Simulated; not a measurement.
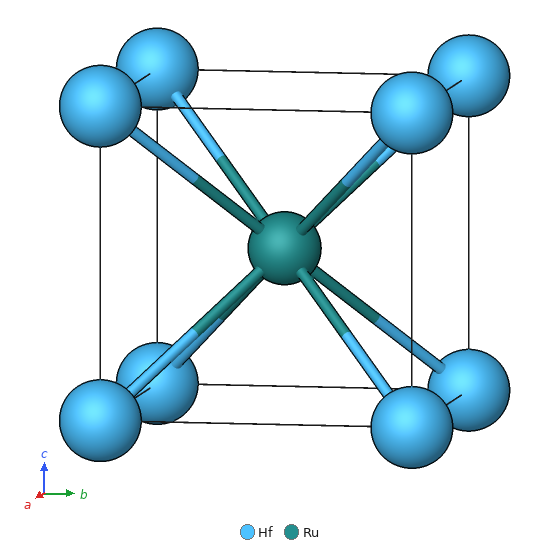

Ball-and-stick representation of a periodic structure, projected slightly off an axis. Atoms at the boundary of the conventional unit cell (the box) are drawn once for each face, edge or corner they touch.

HfRu, space group Pm-3m (No. 221), a = 3.35 Å, b = 3.35 Å, c = 3.35 Å, α = 90.00°, β = 90.00°, γ = 90.00°.

Calculation details: DFT PBE, scalar-relativistic, plane waves, PAW; a basis cut at 420 eV, 10×10×10 k-mesh, Gaussian smearing of 0.05 eV, no spin polarisation.

> Is the electronic structure metallic or gapped?

A metal: bands cross the Fermi level.

> What is the computed pressure?

The computed pressure is -15.2 GPa (stretched: it would shrink).

The model was built from a structure type known for this compound. The cell was then strained or its atoms displaced on purpose. A calculation with the program used it as input.

At this level of theory the cell isn't at rest (stretched, at -15 GPa), so its distances can differ from those at equilibrium, the more so the softer the solid.

Timing: the PBE single point behind this (2 atoms in its input) needed 1.9 s on 2 threads of Arm Neoverse V1, with a peak memory of 0.35 GiB. The command was `dft run input.yaml --threads 2 --pin off --max-ram 2662MiB --backend cpu --events-out ev --progress --plain --runs-dir out`. The host was shared, so the time is rough. The program was a development build.
